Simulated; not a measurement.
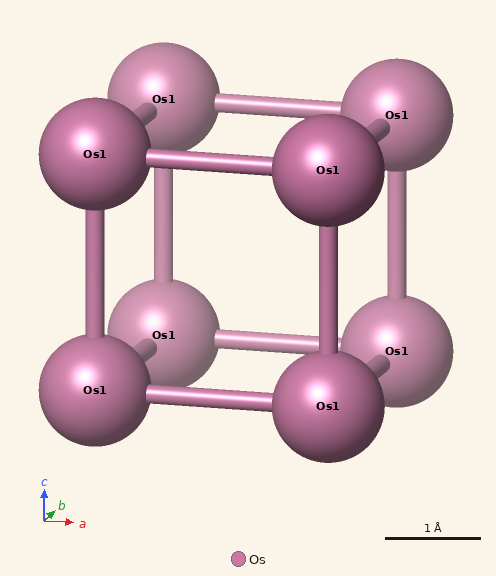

This is solid Os (a generated structure, set up in Pm-3m). The picture is a ball-and-stick view of the cell of the calculation, seen slightly off an axis.

These are results of DFT, LDA, PAW with the program's default frozen-core files, scalar-relativistic, not measurements. (plane-wave cutoff 420 eV; k-point mesh 15 × 15 × 15; occupations fermi dirac; smearing width 0.05 eV; no spin polarisation)

The variant: All lengths are scaled by +1.3 % (volume +4.0 %), the atoms keeping their fractional coordinates. No relaxation follows.

**What is the effect?**

It costs 74.8 meV per atom. The pressure goes from −13.3 to −22.1 GPa. All forces vanish by symmetry. Some distances before and after: Os–Os 2.557 → 2.591 Å. The space group stays Pm-3m (No. 221).

Timing: of two timed runs behind this, the shorter took 3 s of wall time and the longer 3.6 s, on one thread of Arm Neoverse V1. The hosts were shared with other jobs. The program was a development build.
